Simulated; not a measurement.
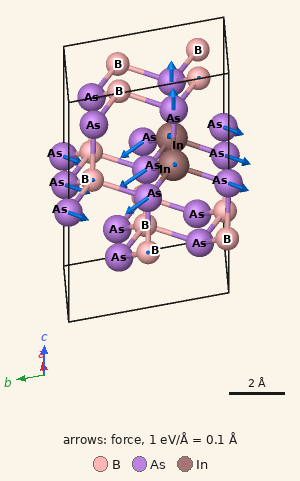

Starting geometry of a crystal of InB5As6 (a generated structure, set up in P1) (coarse preliminary run) with the computed forces as blue arrows. A ball-and-stick model of the cell of the calculation (origin shifted), seen from a free direction.

Case: elements placed on the zinc blende lattice with like neighbours.

Level of theory: DFT PBEsol, scalar-relativistic, plane waves, PAW.

Input
```yaml
crystal:
  lattice:
    - [-4.91132628, -4.91132628, 0.0]
    - [0.0, 4.91132628, 4.91132628]
    - [-4.91132628, 4.91132628, -4.91132628]
  atoms:
    - { symbol: B, position: [0.8270438912, 0.1655977123, 0.6688132335] }
    - { symbol: B, position: [0.3353642312, 0.1677620876, 0.6639002336] }
    - { symbol: B, position: [0.6645260111, 0.3302486817, 0.3353780481] }
    - { symbol: B, position: [0.1699661629, 0.3371842243, 0.3383773455] }
    - { symbol: B, position: [0.4988468226, 0.5009766516, 0.9994483508] }
    - { symbol: B, position: [0.003598282, 0.5107308422, 0.9999498288] }
    - { symbol: B, position: [0.8363150332, 0.6718277125, 0.6635354327] }
    - { symbol: B, position: [0.331252505, 0.6700126135, 0.6627792618] }
    - { symbol: B, position: [0.6660295813, 0.8300134221, 0.3334888649] }
    - { symbol: B, position: [0.1661816634, 0.8401764945, 0.3321079893] }
    - { symbol: As, position: [0.3295723623, 0.1624158573, 0.9171811707] }
    - { symbol: As, position: [0.8376076791, 0.1673724078, 0.9153742304] }
    - { symbol: As, position: [0.6706153934, 0.3326715845, 0.5816758395] }
    - { symbol: As, position: [0.1723983075, 0.3369077743, 0.5809700041] }
    - { symbol: As, position: [0.4992849246, 0.4984552261, 0.2478153374] }
    - { symbol: As, position: [0.9974650331, 0.4995401756, 0.2518891143] }
    - { symbol: As, position: [0.3268959274, 0.6676348058, 0.9156536393] }
    - { symbol: As, position: [0.830469299, 0.6641741265, 0.9165775687] }
    - { symbol: As, position: [0.6663574671, 0.8334828926, 0.5862364293] }
    - { symbol: As, position: [0.1664266916, 0.8330426533, 0.5816221444] }
    - { symbol: As, position: [0.4987883676, 0.9982410247, 0.2526435119] }
    - { symbol: As, position: [0.0038806547, 0.0015235885, 0.2522807605] }
    - { symbol: In, position: [0.4923709643, 0.9971737933, 0.9987789754] }
    - { symbol: In, position: [0.0016792719, 0.0028939081, 2.01772e-05] }
  symmetry: { detect: false }
basis:
  ecutwfc: 420
kpoints:
  mp_grid: { grid: [2, 2, 2], shift: [0.5, 0.5, 0.5] }
hamiltonian:
  xc: pbesol
scf:
  occupations: { method: gaussian, width: 0.1 }
  lower_state_search: "off"
output:
  forces: true
  stress: true
  eigenvalues: true
relax:
  adjacent_minimum: "off"
  f_tol: 0.04
  max_steps: 50
  cell: { stress_tol: 0.3 }
```

Command:
```bash
dft run input.yaml --threads 4 --pin off --max-ram 9216MiB --backend cpu --events-out ev --progress --plain --runs-dir out
```

Q: What follows when this structure is relaxed?

A: It isn't relaxed: the largest force vector, on As11, is 12.66 eV/Å. The final displacements follow the starting forces only in part (cosine between the two patterns 0.83). Over 6 accepted moves (7 points after the start) the energy falls by 9.860 eV per cell of the calculation. Largest force component: 13 eV/Å at the start, 0.011 eV/Å at the end. Pressure: 16.82 GPa at the start and 0.03 GPa at the end. At 1 point the geometry stayed and the basis and grid were re-selected for the new cell (energy shift of 12.1 meV per cell of the calculation at most each time). The atom that moves furthest relative to the cell is As11 (0.44 Å along [1 3 −2]). By element the largest moves are As 0.44 Å, B 0.23 Å, In 0.13 Å. The volume changes by +5.3 %, with a 6.946 → 6.935 Å (−0.1 %), b 6.946 → 7.054 Å (+1.6 %), c 8.507 → 8.738 Å (+2.7 %), α 90.0° → 90.7°, β 90.0° → 89.6°, γ 120.0° → 118.8°. Near-neighbour distances that change, for instance: As11–As17 3.518 → 3.077 Å, As12–As18 3.476 → 3.077 Å, As11–In24 2.095 → 2.456 Å, As11–In23 2.092 → 2.448 Å. Bond angles that change, for instance: As11–In23–As12 110.0° → 90.0°, In23–As12–In24 109.8° → 90.0°, B2–As11–B5 108.1° → 123.4°. The space group stays P1 (No. 1).

The PBEsol cell relaxation behind this (24 atoms in its input) took 79 s of wall time on 4 threads of Arm Neoverse V1, with a peak memory of 1.2 GiB. The host was shared with other jobs. The program was a development build.
